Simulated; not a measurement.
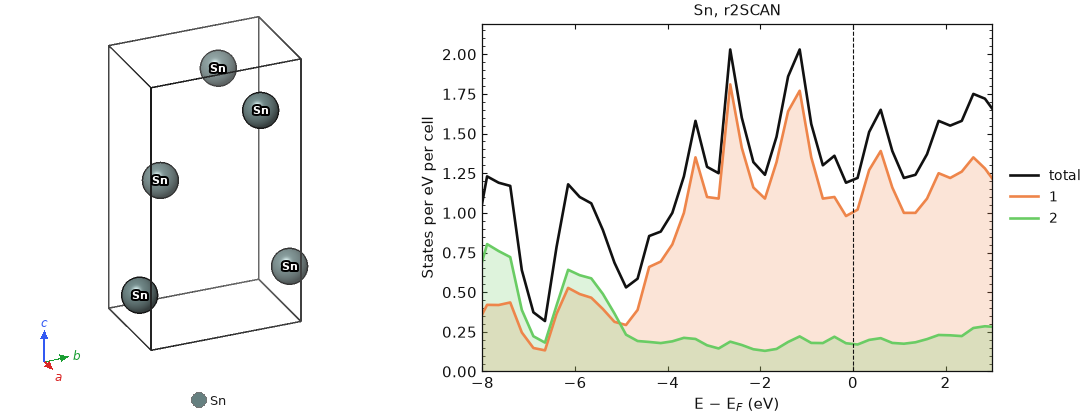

Density of states, beside the structure. Energies are counted from the Fermi level. The partial curves are projected on Löwdin-orthogonalised atomic shells.

The material is Sn, space group P3_221 (No. 154), 3 atoms in the cell, a structure borrowed from another compound.

DFT with r2SCAN, PAW plane waves, no spin polarisation, 9×9×6 k mesh, 500 eV cutoff, Fermi-Dirac smearing of 0.1 eV.

**Assign each number in the legend. The candidates: Sn 5p, Sn 5s.**

1 is Sn 5p; 2 is Sn 5s.

**What is the density of states at the Fermi level?**

It is a metal. The density of states at the Fermi level is about 1.2 per eV and cell (mean within 0.25 eV), or 0.4 per atom.

The structure was built from a prototype or by substitution, so it need not be a known phase. The atoms aren't at rest in this cell (largest force 2.4 eV/Å), so the relaxed material can differ. The cell is at 8 GPa in this functional.

Cost: the run behind this (3 atoms in its input) took 50 s of wall time on one thread (processor not recorded). The program was a development build.
